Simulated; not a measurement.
**Run report: Ir, geometry relaxation**

- system: Ir (slab, 2 atoms in the cell)
- method: DFT, PBE, all-electron LAPW, scalar-relativistic, no spin polarisation

It belongs to a series of runs on one base structure; here: atoms relaxed, LAPW. Figures and captions count atoms from 1; the log counts them from 0 in places.

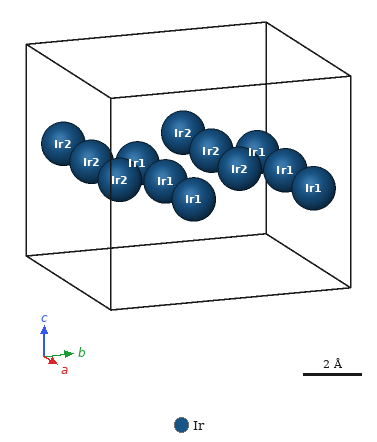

Fig. 1: The starting structure (spheres-only view of the 3 × 2 repeat of the cell, with the vacuum cut short, seen slightly off an axis; atoms are numbered from 1 in the order of the input). An atom can appear more than once, as a periodic image.

### Summary

```csv
quantity,value
outcome,converged
electrons in bands,82
free energy,−970048.5599 eV
Fermi energy,−0.915 eV
final volume,205.54 Å³
largest force (length of the vector) at the end,0.001 eV/Å
hardware,"1 thread of Arm Neoverse V1, 24 GiB of memory available, shared host"
wall time,4.1 min
peak memory,1.5 GiB
```

Spin–orbit coupling is left out, which matters for Ir.

### The input
```yaml
crystal:
  lattice:
    - [2.748275214, 0.0, 0.0]
    - [0.0, 4.4533730514, 0.0]
    - [0.0, 0.0, 16.7934]
  atoms:
    - { symbol: Ir, position: [0.75, 0.75, 0.4827572996] }
    - { symbol: Ir, position: [0.25, 0.25, 0.5172427004] }
kpoints:
  mp_grid: { grid: [13, 8, 1] }
scf:
  occupations: { method: fermi_dirac, width: 0.05 }
hamiltonian:
  xc: pbe
  pseudopotentials: { kind: all_electron, lapw: { basis_error: 0.001 } }
output:
  forces: true
  stress: true
  eigenvalues: true
relax:
  f_tol: 0.01
  max_steps: 12
efield:
  axis: 3
  amplitude: 0
  dipole_correction: true
```

Run as:
```bash
dft run input.yaml --threads 1 --pin off --max-ram 3584MiB --backend cpu --events-out ev --progress --plain --runs-dir out
```

### Output
```
The last accepted step is kept in [file] (removed where the run ends without a failure and the disk answers)
LAPW: plane waves up to 9.090 Å⁻¹, error target 1.0e-3 eV per atom; small_component_spin mean_spin; Ir in spheres of 1.300 Å, 41 of its electrons in bands, Dirac shells [] (how accurate: hamiltonian.pseudopotentials.lapw.basis_error, Limitations)
Engine: dft, aarch64-unknown-linux-gnu
Pseudopotentials: kind: all_electron
Pseudopotential: Ir, LAPW, valence charge 41, lapw/all_electron/scalar/gaussian/Ir, Koelling and Harmon's equation, gaussian nucleus
Functional definition: PBE
  parameter kappa = 0.804
  parameter beta = 0.06672455060314922
  exchange = pbe_x(kappa = kappa, mu = beta*pi^2/3)
  correlation = pbe_c(beta = beta)
Crystal: 2 atoms, lattice volume = 205.536 Å³
Basis set: ecut = 314.7849317543823 eV, 2611 PW (Γ), exchange–correlation at level 2
Bands: 50, of which v1, the nominal top of the filled ones, is band 41 counted from 1 (40 counted from 0)
Symmetry: 4 space group operations
k-points: 35 of 104
Non-local potential: Ir, projectors of the file, none
Initial density: superposition of atomic densities (neutral atoms: chi_scale 0, normalization atom)
Initial wavefunctions: plane waves of lowest kinetic energy (no species holds an atomic orbital)
Functional: x = pbe(κ = 0.804, μ = 0.2195149727645171), c = pbe(β = 0.06672455060314922)
iter 1 solved again at ethr=4.92e-4 eV; its pass at ethr=1.00e-1 eV (dr2=4.03e-1 eV) is discarded
SCF iter   1: F=—  HF=-970048.747884 eV  |F-HF|=—  |Δ(HF+E_count)|=         —  Δρ=1.25e-2  dr2=4.03e-1  ethr=4.92e-4  p=-0.000 e·Å  D=-1.08e-14 V/Å  ΔV_dip=0.00 eV  dr2_dipole=1.41e-14  V_vac-E_F(+/−)=6.91/6.91 eV  ⟨swp⟩=2.1  Hψ=10848  notcnv=0
efield: sawtooth ramp at fractional position 0.9500 (placed from the atoms, in the widest stretch of the axis that holds none; the zero of the levels goes with the place), width 0.1000; the density the first Hamiltonian is built on has a dipole p = -0.000 e·Å; the dipole correction subtracts the counter field D = -4.12e-14 V/Å, which shifts the + side's vacuum level by +0.00 eV against the − side's; the planar-averaged density in the ramp window peaks in size at 6.0e-8 e/Å³
preconditioner: auto → LDOS  [metal: Δε(μ)=0.019 eV  Ē_g=8.469 eV  σ=0.050 eV  W_gap=0.09  n_scr=36 (ndim 8)  ℏωp=11.0 eV  f_vac=0.764  D(μ)=3.80/eV (n_scr^D=22)  β→1.0]
SCF iter   2: F=—  HF=-970048.603680 eV  |F-HF|=—  |Δ(HF+E_count)|=   1.44e-1  Δρ=5.14e-3  dr2=6.29e-2  ethr=4.92e-4  p=-0.000 e·Å  D=-1.66e-5 V/Å  ΔV_dip=0.00 eV  dr2_dipole=9.91e-9  V_vac-E_F(+/−)=6.19/6.19 eV  ⟨swp⟩=3.1  Hψ=5790  notcnv=0
iter 3 solved again at ethr=4.51e-6 eV; its pass at ethr=7.67e-5 eV (dr2=3.70e-3 eV) is discarded
SCF iter   3: F=—  HF=-970048.564155 eV  |F-HF|=—  |Δ(HF+E_count)|=   3.95e-2  Δρ=1.27e-3  dr2=3.69e-3  ethr=4.51e-6  p=0.000 e·Å  D=1.78e-6 V/Å  ΔV_dip=-0.00 eV  dr2_dipole=9.90e-10  V_vac-E_F(+/−)=6.16/6.16 eV  ⟨swp⟩=2.0  Hψ=9229  notcnv=0
SCF iter   4: F=—  HF=-970048.560076 eV  |F-HF|=—  |Δ(HF+E_count)|=         —  Δρ=4.71e-4  dr2=4.79e-4  ethr=4.50e-6  p=-0.000 e·Å  D=-1.89e-6 V/Å  ΔV_dip=0.00 eV  dr2_dipole=3.51e-11  V_vac-E_F(+/−)=6.12/6.12 eV  ⟨swp⟩=3.0  Hψ=5251  notcnv=0
the basis was enlarged: its passes take 666.0 KiB over the memory plan, 1 of 1 planned eigensolver slots
SCF iter   5: F=—  HF=-970048.559839 eV  |F-HF|=—  |Δ(HF+E_count)|=   2.37e-4  Δρ=1.67e-4  dr2=4.66e-5  ethr=5.84e-7  p=-0.000 e·Å  D=-6.73e-7 V/Å  ΔV_dip=0.00 eV  dr2_dipole=2.34e-14  V_vac-E_F(+/−)=6.10/6.10 eV  ⟨swp⟩=3.0  Hψ=5177  notcnv=0
SCF iter   6: F=—  HF=-970048.559911 eV  |F-HF|=—  |Δ(HF+E_count)|=   7.14e-5  Δρ=3.89e-5  dr2=6.38e-6  ethr=5.69e-8  p=-0.000 e·Å  D=-1.58e-7 V/Å  ΔV_dip=0.00 eV  dr2_dipole=7.61e-13  V_vac-E_F(+/−)=6.09/6.09 eV  ⟨swp⟩=3.0  Hψ=5389  notcnv=0
iter 7 did not close the SCF: its close was put off until two iterations running show no level that it waits for move by more than its bar (scf_convergence_deferred on its scf_iter line)
SCF iter   7: F=-970048.559917 eV  HF=-970048.559916 eV  |F-HF|=9.55e-7  |Δ(HF+E_count)|=   5.38e-6  Δρ=1.39e-5  dr2=3.65e-7  ethr=7.78e-9  p=-0.000 e·Å  D=-8.44e-8 V/Å  ΔV_dip=0.00 eV  dr2_dipole=2.48e-16  V_vac-E_F(+/−)=6.08/6.08 eV  ⟨swp⟩=3.0  Hψ=5355  notcnv=0
iter 8 did not close the SCF: its close was put off until two iterations running show no level that it waits for move by more than its bar (scf_convergence_deferred on its scf_iter line)
SCF iter   8: F=-970048.559917 eV  HF=-970048.559917 eV  |F-HF|=4.16e-8  |Δ(HF+E_count)|=   1.04e-6  Δρ=3.68e-6  dr2=4.12e-8  ethr=4.45e-10  p=0.000 e·Å  D=8.04e-9 V/Å  ΔV_dip=-0.00 eV  dr2_dipole=6.35e-14  V_vac-E_F(+/−)=6.08/6.08 eV  ⟨swp⟩=3.0  Hψ=5352  notcnv=0
iter 9 did not close the SCF: its close was put off until two iterations running show no level that it waits for move by more than its bar (scf_convergence_deferred on its scf_iter line)
SCF iter   9: F=-970048.559917 eV  HF=-970048.559917 eV  |F-HF|=1.75e-8  |Δ(HF+E_count)|=   4.77e-8  Δρ=8.96e-7  dr2=1.05e-9  ethr=5.03e-11  p=-0.000 e·Å  D=-8.78e-9 V/Å  ΔV_dip=0.00 eV  dr2_dipole=4.50e-15  V_vac-E_F(+/−)=6.08/6.08 eV  ⟨swp⟩=3.0  Hψ=5377  notcnv=0
SCF iter  10: F=-970048.559917 eV  HF=-970048.559917 eV  |F-HF|=3.14e-9  |Δ(HF+E_count)|=   1.34e-8  Δρ=2.57e-7  dr2=8.52e-11  ethr=9.32e-12 (applied; sched 1.28e-12)  p=0.000 e·Å  D=6.97e-9 V/Å  ΔV_dip=-0.00 eV  dr2_dipole=4.02e-15  V_vac-E_F(+/−)=6.08/6.08 eV  ⟨swp⟩=2.6  Hψ=5066  notcnv=0
SCF 1 converged in 10 iterations: F = -970048.559917 eV  dr2 = 8.52e-11
relax step   1: F+E_penalty+E_count = -970048.55991720 eV  Δ(F+E_penalty+E_count) = +0.000e0 eV  max|allowed force component| = 9.321e-4 eV/Å  Δτ_max = 0.0000 Å  (10 SCF iters, dr2 threshold 2.50e-6 eV, accepted)
Initial density: handed on by an earlier stage of this run
Initial wavefunctions: those handed on with the density
iter 1 solved again at ethr=1.00e-12 eV; its pass at ethr=1.00e-1 eV (dr2=8.77e-11 eV) is discarded
SCF iter   1: F=—  HF=-970048.559917 eV  |F-HF|=—  |Δ(HF+E_count)|=         —  Δρ=2.55e-7  dr2=8.84e-11  ethr=6.53e-12 (applied; sched 1.00e-12)  p=0.000 e·Å  D=6.97e-9 V/Å  ΔV_dip=-0.00 eV  dr2_dipole=4.10e-15  V_vac-E_F(+/−)=6.08/6.08 eV  ⟨swp⟩=2.0  Hψ=7138  notcnv=0
efield: sawtooth ramp at fractional position 0.9500 (handed on by an earlier solve), width 0.1000; the density the first Hamiltonian is built on has a dipole p = 0.000 e·Å; the dipole correction subtracts the counter field D = 6.97e-9 V/Å, which shifts the + side's vacuum level by -0.00 eV against the − side's; the planar-averaged density in the ramp window peaks in size at 1.9e-8 e/Å³
preconditioner: auto → LDOS  [metal: Δε(μ)=0.027 eV  Ē_g=8.153 eV  σ=0.050 eV  W_gap=0.14  n_scr=36 (ndim 8)  ℏωp=11.0 eV  f_vac=0.770  D(μ)=4.03/eV (n_scr^D=24)  β→1.0]
SCF iter   2: F=-970048.559917 eV  HF=-970048.559917 eV  |F-HF|=4.66e-10  |Δ(HF+E_count)|=   1.33e-8  Δρ=6.10e-8  dr2=5.73e-12  ethr=9.19e-12 (applied; sched 1.00e-12)  p=-0.000 e·Å  D=-7.56e-9 V/Å  ΔV_dip=0.00 eV  dr2_dipole=6.19e-15  V_vac-E_F(+/−)=6.08/6.08 eV  ⟨swp⟩=2.0  Hψ=5038  notcnv=0
SCF 2 converged in 2 iterations: F = -970048.559917 eV  dr2 = 5.73e-12
relax step   2: F+E_penalty+E_count = -970048.55991720 eV  Δ(F+E_penalty+E_count) = -1.513e-9 eV  max|allowed force component| = 9.356e-4 eV/Å  Δτ_max = 0.0000 Å  (2 SCF iters, accepted)
```

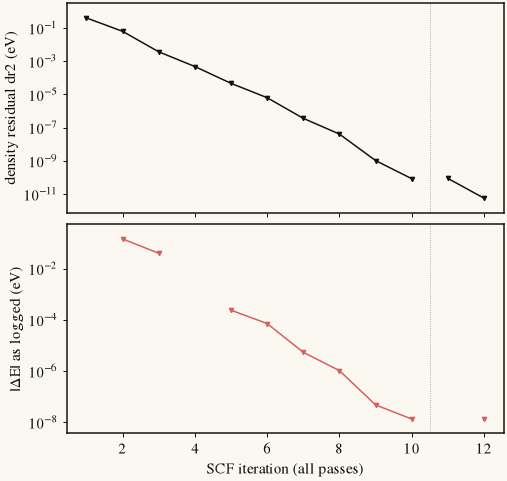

Fig. 2: Convergence of the self-consistent field: density residual dr2 and size of the energy change against the SCF iteration. The dotted lines part the SCF passes of the relaxation: geometry steps, rejected trials and re-solves on a re-selected basis. The passes take 10 and 2 iterations.

```
SCF converged after 2 iterations
Free energy (F): -970048.559917 eV
Harris-Foulkes:  -970048.559917 eV  (|F-HF|=4.66e-10)
Internal energy: -970048.526340 eV  (E = F + TS)
E sigma→0 (E₀):  -970048.543128 eV
Entropy (-TS):   -0.033577 eV (-16.789 meV/atom)
Fermi energy:    -0.915445 eV
Dipole field:    D = -0.000000 V/Å  (p = -0.000000 e·Å, saw-weighted, corrected)
Work function:   Φ+ = 6.0832 eV   Φ− = 6.0832 eV
Levels:          The Fermi level and band energies are counted from a zero that moves with the ramp; work functions are not
--- Per-component energies (eV) ---
  E_band       = -8330.914181
  E_kinetic    = 1097630.023077
  E_xc         = -18942.675417
  E_efield     = 0.000000  (sawtooth field / dipole correction)
  E_electrostatic = -2048735.873999  (all electrons and nuclei)
  E_smearing   = -0.033577  (= −TS)
  E_closure    = 0.000000  (closes the sum)
  E_atoms      = -970033.486421  (free atoms, spherical and without spin; not in F)
  Σ components = -970048.559917   (vs F -970048.559917, Δ=0.00e0)
  Basis errors (estimates in eV, not in F): energy 4.6e-4 per atom: plane waves 4.2e-4 (2.6e-4 summed), levels above the bands 2.6e-76, relativity 9.5e-8, radial functions 4.2e-5, core shells 1.4e-6; eigenvalues (radial functions only) 3.3e-7; not estimated: angular momenta, meshes, grids; target (lapw.basis_error) 1.0e-3; muffin-tin radii Ir 1.300 Å
--- Forces (eV/Å), atoms counted from 1 ---
  atom   1  Ir     0.00000000     0.00000000    -0.00093569
  atom   2  Ir     0.00000000     0.00000000     0.00093543
  max |Σ_I F_I| component: 2.64e-7 eV/Å
--- Stress (GPa, compression-positive) ---
       -7.149426       0.000000       0.000000
        0.000000      -7.399367       0.000000
        0.000000       0.000000       0.000735
  P = ⅓ Tr σ = -4.8494 GPa (-48.494 kbar)
--- Band table (eV; the first three rows and the last of 35) ---
  k-point 0: bands = ["-285.5105", "-285.5105", "-285.5069", "-285.5069", "-285.4461", "-285.4461", "-285.4000", "-285.4000", "-285.3404", "-285.3404", "-92.7002", "-92.6480", "-57.2025", "-57.2019", "-57.1968", "-57.1934", "-57.1302", "-57.1301", "-57.1282", "-57.1278", "-57.0620", "-57.0601", "-57.0152", "-57.0150", "-56.9991", "-56.9990", "-50.0294", "-49.5344", "-49.4206", "-49.3580", "-49.1721", "-49.1306", "-7.9202", "-6.3912", "-3.6211", "-3.3958", "-2.8770", "-2.5010", "-2.0181", "-1.4927", "-0.9758", "-0.4390", "0.3875", "1.1126", "2.8712", "4.6872", "5.3877", "5.7575", "7.3618", "7.7728"]
  k-point 1: bands = ["-285.5105", "-285.5105", "-285.5069", "-285.5069", "-285.4461", "-285.4461", "-285.4000", "-285.4000", "-285.3404", "-285.3404", "-92.6983", "-92.6500", "-57.2023", "-57.2016", "-57.1970", "-57.1937", "-57.1302", "-57.1301", "-57.1282", "-57.1278", "-57.0619", "-57.0602", "-57.0152", "-57.0150", "-56.9991", "-56.9990", "-50.0083", "-49.5278", "-49.4485", "-49.3648", "-49.1690", "-49.1281", "-7.7676", "-6.3261", "-3.6312", "-3.2871", "-2.9679", "-2.5090", "-2.3795", "-1.2694", "-0.9287", "-0.5292", "0.6840", "0.9528", "2.0029", "4.7859", "5.5314", "5.8499", "7.3769", "7.7372"]
  k-point 2: bands = ["-285.5105", "-285.5105", "-285.5069", "-285.5069", "-285.4461", "-285.4461", "-285.4000", "-285.4000", "-285.3404", "-285.3404", "-92.6926", "-92.6556", "-57.2017", "-57.2007", "-57.1976", "-57.1947", "-57.1302", "-57.1301", "-57.1281", "-57.1278", "-57.0617", "-57.0604", "-57.0152", "-57.0150", "-56.9990", "-56.9990", "-49.9476", "-49.5231", "-49.5089", "-49.3842", "-49.1606", "-49.1253", "-7.3369", "-6.1601", "-3.6367", "-3.2045", "-3.1897", "-2.9713", "-2.0471", "-1.3205", "-0.8090", "-0.7902", "0.5309", "0.5604", "1.4725", "5.0365", "5.9039", "5.9619", "6.5692", "8.1290"]
  k-point 34: bands = ["-285.5105", "-285.5105", "-285.5069", "-285.5069", "-285.4461", "-285.4461", "-285.4000", "-285.4000", "-285.3404", "-285.3404", "-92.6559", "-92.6559", "-57.2008", "-57.2008", "-57.1974", "-57.1974", "-57.1292", "-57.1292", "-57.1284", "-57.1284", "-57.0607", "-57.0607", "-57.0182", "-57.0182", "-56.9975", "-56.9975", "-49.9663", "-49.9663", "-49.5245", "-49.5245", "-49.1175", "-49.1175", "-6.1439", "-6.1439", "-3.8614", "-3.8614", "-1.8016", "-1.8016", "-1.3249", "-1.3249", "0.5704", "0.5704", "1.9237", "1.9237", "6.2136", "6.2136", "7.9429", "7.9429", "10.5588", "10.5588"]
--- Relaxed structure (2 steps of the walk, 2 accepted, 0 SCFs on fresh bases) ---
  F+E_penalty+E_count = -970048.55991720 eV   max|allowed force component| = 9.356e-4 eV/Å
  atoms:
    - { symbol: Ir, position: [0.7500000000000001, 0.7500000000000001, 0.4827572996] }
    - { symbol: Ir, position: [0.25, 0.25, 0.5172427004] }
```

### Trajectory as extended XYZ (Å, eV, eV/Å), 2 frames, from step=1 to step=2
```
2
Lattice="2.7483 0.0000 0.0000 0.0000 4.4534 0.0000 0.0000 0.0000 16.7934" Properties=species:S:1:pos:R:3:forces:R:3 step=1 energy=-970048.55992
Ir    2.0612    3.3400    8.1071    0.0000   0.0000  -0.0009
Ir    0.6871    1.1133    8.6863    0.0000   0.0000   0.0009
2
Lattice="2.7483 0.0000 0.0000 0.0000 4.4534 0.0000 0.0000 0.0000 16.7934" Properties=species:S:1:pos:R:3:forces:R:3 step=2 energy=-970048.55992
Ir    2.0612    3.3400    8.1071    0.0000   0.0000  -0.0009
Ir    0.6871    1.1133    8.6863    0.0000   0.0000   0.0009
```
